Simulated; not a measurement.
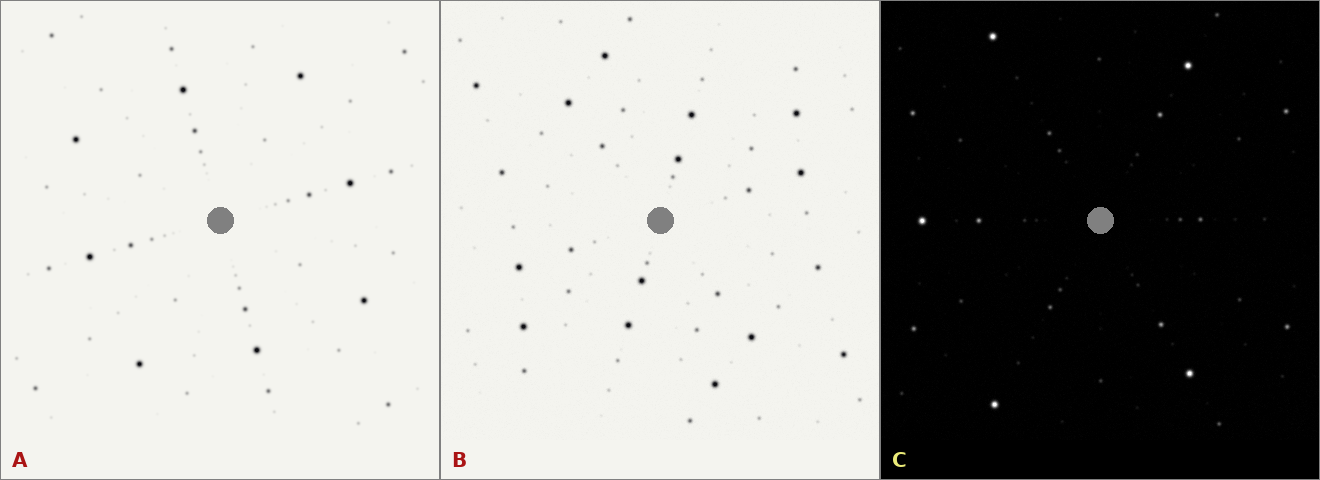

Simulated back-reflection Laue patterns (white X-rays, 0.45 to 2.2 Å, flat plate covering ±45° about the beam, kinematic intensities, seen from the source). Crystal: C, space group Fd-3m (No. 227), a = 3.55 Å. Structure: the geometry relaxed with the program, DFT, PBEsol, plane waves (420 eV) with PAW, scalar-relativistic; the starting structure was generated, so it need not be a known form of this composition.

```json
{"atom": "C", "site": "8a", "symmetry": "-43m", "x": "0.0000", "y": "0.0000", "z": "0.0000"}
```

### The directions [001], [110], [111] point towards the source, in some order. Which is which?

A: [001], symmetry 4mm (a fourfold axis with mirror lines). B: [110], symmetry 2mm (a twofold axis with two mirror lines). C: [111], symmetry 3m (a threefold axis with three mirror lines). The Laue class is m-3m.

Time and hardware: the PBEsol relaxation behind this (2 atoms in its input) took 46 s (wall time) on 2 threads of Intel Xeon 6975P-C (Granite Rapids). The host was shared, and the program was a development build.
